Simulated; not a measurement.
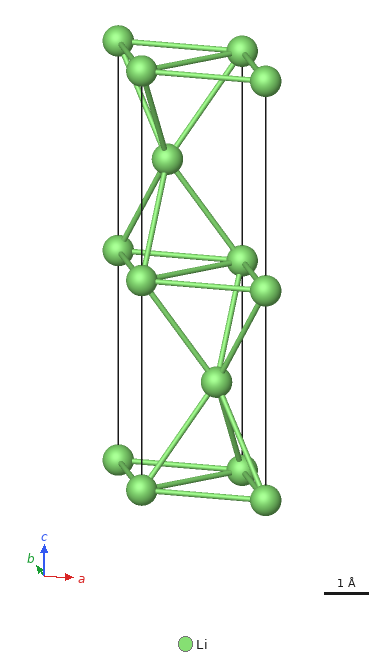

Normal modes of a crystal of Li (a generated structure), at the zone centre. Style: ball-and-stick. Shown: the cell of the calculation, slightly off an axis.

These are results of an electronic-structure code, DFT PBE, scalar-relativistic, plane waves, PAW, not measurements.

Input file:
```yaml
crystal:
  lattice:
    - [3.0585656621, 0.0, 0.0]
    - [-1.5292828311, 2.6487955625, 0.0]
    - [0.0, 0.0, 10.0118622408]
  atoms:
    - { symbol: Li, position: [0.0, 0.0, 0.5] }
    - { symbol: Li, position: [0.6666666667, 0.3333333333, 0.25] }
    - { symbol: Li, position: [0.3333333333, 0.6666666667, 0.75] }
    - { symbol: Li, position: [0.0, 0.0, 0.0] }
basis:
  ecutwfc: 420
kpoints:
  mp_grid: { grid: [18, 18, 6] }
hamiltonian:
  xc: pbe
scf:
  occupations: { method: fermi_dirac, width: 0.15 }
output:
  eigenvalues: true
phonons:
  method: dfpt
  eigenvectors: true
  qmesh: [3, 3, 1]
  temperatures: { t_max: 1000, t_step: 100 }
  qpath:
    path:
      - [[0.0, 0.0, 0.0], [0.5, 0.0, 0.0], [0.33333333, 0.33333333, 0.0], [0.0, 0.0, 0.0], [0.0, 0.0, 0.5], [0.5, 0.0, 0.5], [0.33333333, 0.33333333, 0.5], [0.0, 0.0, 0.5]]
      - [[0.5, 0.0, 0.5], [0.5, 0.0, 0.0]]
      - [[0.33333333, 0.33333333, 0.5], [0.33333333, 0.33333333, 0.0]]
    npoints: 8
```

Launched with:
```bash
dft run input.yaml --threads 1 --pin off --max-ram 2560MiB --backend cpu --events-out ev --progress --plain --runs-dir out
```

The frequencies depend somewhat on the k-mesh and the smearing.

Q: Give the spectrum at this point.

A: The calculation's cell holds 4 atoms, so there are 9 optical modes, in 6 levels. The optical modes span E₂u + E₂g + E₁u + B₁g + B₂u + A₂u. No level is unstable.

| level | symmetry | frequency (cm⁻¹) | activity |
| --- | --- | --- | --- |
| 1 | E₂u | 87 | silent |
| 2 | E₂g | 88 | Raman-active |
| 3 | E₁u | 123 | infrared-active |
| 4 | B₁g | 230 | silent |
| 5 | B₂u | 231 | silent |
| 6 | A₂u | 315 | infrared-active |

In this calculation the crystal has no gap, so free carriers would screen its infrared response.

The modes drawn as arrows (one member of each degenerate set):

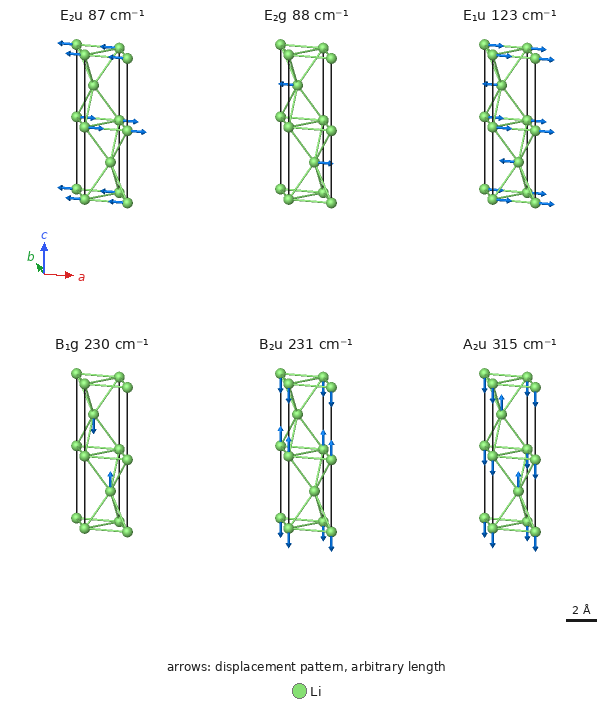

Timing: the PBE phonon run behind this needed 18 min of wall time on one thread of Arm Neoverse N1, with a peak memory of 1.7 GiB. The host was shared, and the program was a development build.
